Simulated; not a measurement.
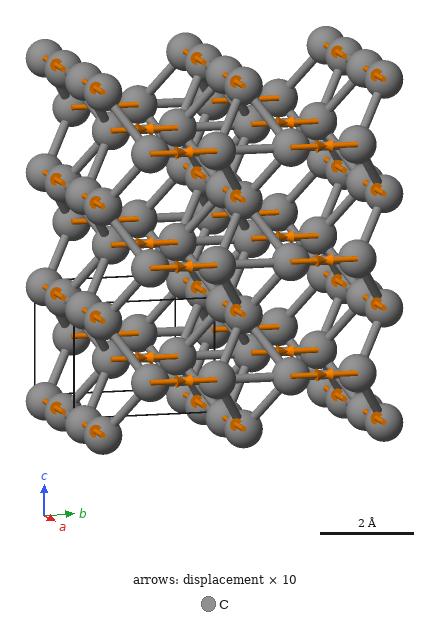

This is a relaxation of solid C (a generated structure, set up in P4_2/mmc) (coarse preliminary run). The starting structure is drawn; orange arrows show the displacements (the part carried along by the change of the cell is left out), magnified 10 times.

The picture is a ball-and-stick view of the cell of the calculation, repeated 2 × 2 × 3 with one cell outlined, seen slightly off an axis.

These are results of an electronic-structure code, DFT PBE, scalar-relativistic, plane waves, PAW, not measurements.

Input
```yaml
crystal:
  lattice:
    - [3.15398905, 0.0, 0.0]
    - [0.0, 3.15398905, 0.0]
    - [0.0, 0.0, 2.50639517]
  atoms:
    - { symbol: C, position: [0.26389416, 0.0, 0.0] }
    - { symbol: C, position: [0.73610584, 0.0, 0.0] }
    - { symbol: C, position: [0.0, 0.26389416, 0.5] }
    - { symbol: C, position: [0.0, 0.73610584, 0.5] }
basis:
  ecutwfc: 420
kpoints:
  mp_grid: { grid: [6, 6, 6] }
hamiltonian:
  xc: pbe
scf:
  occupations: { method: gaussian, width: 0.1 }
  lower_state_search: "off"
output:
  forces: true
  stress: true
  eigenvalues: true
relax:
  adjacent_minimum: "off"
  f_tol: 0.04
  max_steps: 70
  cell: { stress_tol: 0.4 }
```

Launched with:
```bash
dft run input.yaml --threads 1 --pin off --max-ram 2560MiB --backend cpu --events-out ev --progress --plain --runs-dir out
```

Q: What happened in the run?

A: The energy falls by 475 meV per atom in 8 accepted moves (10 points after the start). The largest force component goes from 3 to 0.00027 eV/Å. The pressure goes from 44.87 to −0.12 GPa. The SCF was repeated twice at an unchanged geometry on a basis and grid sized afresh for the cell, which shifted the energy by 10.2 meV per atom at most. The largest moves relative to the cell, 0.082 Å, are those of C1, C2, C3 and C4. C1 goes along +a. Cell: a = b 3.154 → 3.460 Å (+9.7 %), c 2.506 → 2.354 Å (−6.1 %). Volume +13.0 %. Near-neighbour distances that change, for instance: C1–C2 1.665 → 1.991 Å, C1–C3 1.719 → 1.835 Å, C1–C2 (another image) 1.489 → 1.469 Å. Bond angles that change, for instance: C3–C1–C3 93.6° → 79.8°, C3–C1–C4 122.1° → 114.3°, C3–C1–C4 57.9° → 65.7°. The space group stays P4_2/mmc (No. 131).

Limits of the set-up: the k-point mesh may be coarse for a cell with partly filled bands; without a dispersion correction the spacing of layers or molecules that only dispersion holds together is unreliable.

Time and hardware: the PBE cell relaxation behind this (4 atoms in its input) needed 23 s on one thread of Intel Xeon at 2.5 GHz (Skylake/Cascade Lake), with a peak memory of 0.31 GiB. The host was shared, and the program was a development build.
